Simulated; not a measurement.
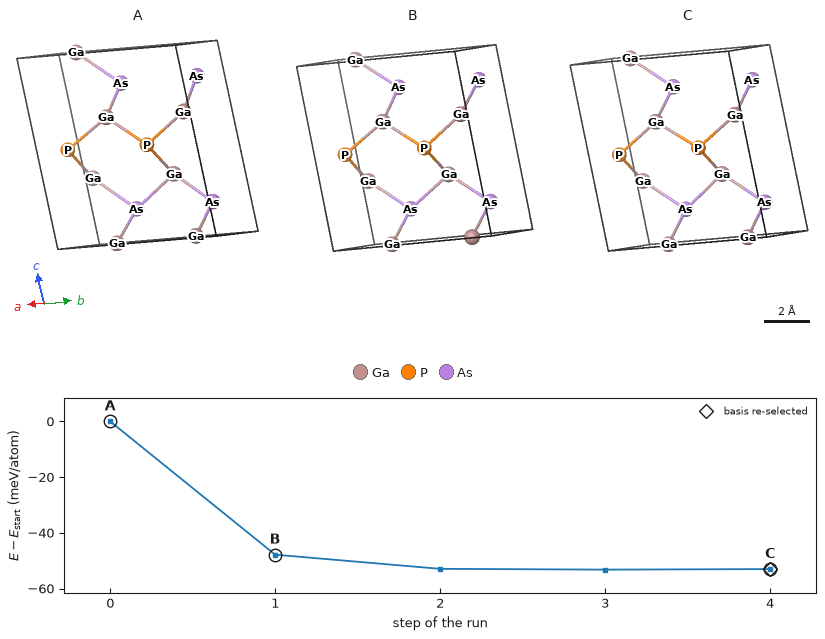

Frames of a relaxation of a crystal of Ga3As2P (a generated structure, set up in P1) (coarse preliminary run), marked on the history of the run. A ball-and-stick model of the cell of the calculation, seen from a free direction.

The calculation used DFT PBE, scalar-relativistic, plane waves, PAW.

Input file:
```yaml
crystal:
  lattice:
    - [0.000855392, -4.0660491012, 0.0766439563]
    - [8.0670890557, -0.001710784, -0.0306902124]
    - [-2.0497979488, 1.8706355932, 8.6441888135]
  atoms:
    - { symbol: Ga, position: [0.8159298452, 0.4272674683, 0.6577604279] }
    - { symbol: Ga, position: [0.8180302965, 0.9134266349, 0.6541560758] }
    - { symbol: Ga, position: [0.5108154525, 0.2449240341, 0.0022985094] }
    - { symbol: Ga, position: [0.5057852769, 0.7429776103, 0.0065469497] }
    - { symbol: Ga, position: [0.1644311249, 0.0901254418, 0.345671321] }
    - { symbol: Ga, position: [0.1657915183, 0.5974102607, 0.3329840421] }
    - { symbol: P, position: [0.7346837231, 0.1242045772, 0.5062986949] }
    - { symbol: P, position: [0.7654795775, 0.6288488078, 0.4987802162] }
    - { symbol: As, position: [0.4151656628, 0.4575020549, 0.8247907838] }
    - { symbol: As, position: [0.4371474826, 0.9431873885, 0.8298909819] }
    - { symbol: As, position: [0.0799433127, 0.2984747021, 0.1682258834] }
    - { symbol: As, position: [0.086796727, 0.7816510193, 0.1725961139] }
basis:
  ecutwfc: 420
kpoints:
  mp_grid: { grid: [4, 2, 4] }
hamiltonian:
  xc: pbe
scf:
  occupations: { method: gaussian, width: 0.1 }
  lower_state_search: "off"
output:
  forces: true
  stress: true
  eigenvalues: true
relax:
  adjacent_minimum: "off"
  f_tol: 0.025
  max_steps: 60
  cell: { stress_tol: 0.25 }
```

Launched with:
```bash
dft run input.yaml --threads 1 --pin off --max-ram 2560MiB --backend cpu --events-out ev --progress --plain --runs-dir out
```

Q: What happens along the run?

A: As10 moves most relative to the cell: 0.15 Å along [−3 2 0]. By element the largest moves are As 0.15 Å, Ga 0.13 Å, P 0.09 Å. Cell: a 4.067 → 4.028 Å (−0.9 %), b 8.067 → 8.055 Å (−0.1 %), c 9.079 → 8.876 Å (−2.2 %), α 103.3° → 103.1°, β 100.8° → 103.1°. Volume −4.1 %. Some distances before and after: Ga2–As10 2.694 → 2.474 Å, Ga6–As12 2.291 → 2.473 Å, Ga6–P8 2.593 → 2.415 Å, Ga1–As9 2.596 → 2.474 Å. Bond angles that change, for instance: Ga2–As10–Ga4 115.9° → 109.7°, As9–Ga4–As10 103.0° → 109.0°, Ga1–P8–Ga6 113.5° → 107.8°. The space group (tolerance 0.01 Å) goes from P1 (No. 1) to I-4m2 (No. 119). After 3 accepted moves (4 points after the start) the energy has fallen by 53.0 meV per atom. Largest force component: 1.9 eV/Å at the start, 0.0052 eV/Å at the end. Pressure: −1.69 GPa at the start and 0.02 GPa at the end. At 1 point the geometry stayed and the basis and grid were re-selected for the new cell (energy shift of 0.2 meV per atom at most each time). Energy changes below include the shifts from bases selected anew. From step 0 to 1: As10 moves most (0.17 Å), volume −4.7 %, energy −47.8 meV per atom. From step 1 to 4: Ga6 moves most (0.07 Å), volume +0.6 %, energy −5.2 meV per atom.

| step | E − E(0), meV/atom | largest force component, eV/Å | pressure, GPa | volume, Å³/atom | note |
| --- | --- | --- | --- | --- | --- |
| 0 | 0.00 | 1.8895 | -1.69 | 23.703 |  |
| 1 | -47.83 | 0.4245 | 0.48 | 22.593 |  |
| 2 | -52.91 | 0.1093 | 0.12 | 22.698 |  |
| 3 | -53.19 | 0.0052 | 0.03 | 22.733 |  |
| 4 | -53.00 | 0.0052 | 0.02 | 22.733 | same geometry, new basis |

Timing: the PBE cell relaxation behind this (12 atoms in its input) took 2 min on one thread of Intel Xeon 6975P-C (Granite Rapids), with a peak memory of 0.73 GiB. The host was shared, so the time is rough. The program was a development build.
